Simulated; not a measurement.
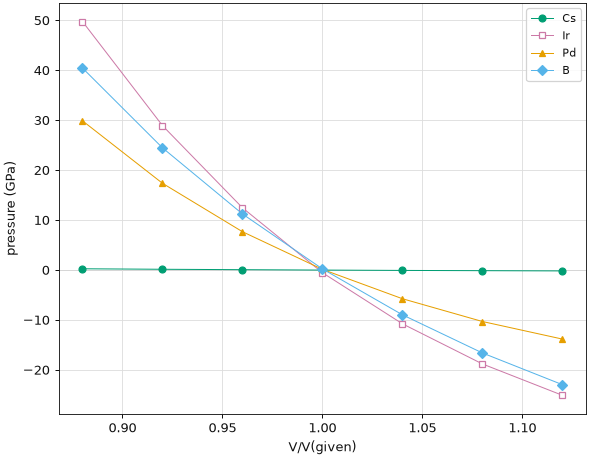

The figure shows the pressure against V/V(given), with one curve for each element, for B, Cs, Ir and Pd (all in space group Pm-3m (No. 221)).

Calculation: plane-wave DFT, scalar-relativistic PAW made under PBE with cores redone for the functional, no dispersion; the given relaxed cell is scaled uniformly, energy at zero smearing counts from the unscaled cell, pressure at the given Fermi-Dirac smearing is positive in compression. Level: LDA, no spin polarisation.

- wave cutoff: 420 eV
- smearing width: 0.1 eV

Settings that differ: Cs: k mesh 8×8×8; Ir: k mesh 14×14×14; Pd: k mesh 14×14×14; B: k mesh 19×19×19; V(given) differs: Cs 106.27 Å³/atom, Ir 16.16 Å³/atom, Pd 16.38 Å³/atom, B 6.47 Å³/atom.

### Order the curves by fitted bulk modulus, smallest first.

Cs 2, Pd 166, B 250, Ir 292 GPa.

### For Cs: read off the course of the pressure.

It falls from 0.25 GPa at V/V(given) 0.88 to −0.18 GPa at 1.12, and changes sign near 0.99.

Time and hardware: 28 timed runs behind this took 0.31 to 1.5 s of wall time each (median 0.69 s), on 2 threads of Arm Neoverse V1 or Arm Neoverse V2 (where recorded). Some hosts were shared with other jobs. The program was a development build.
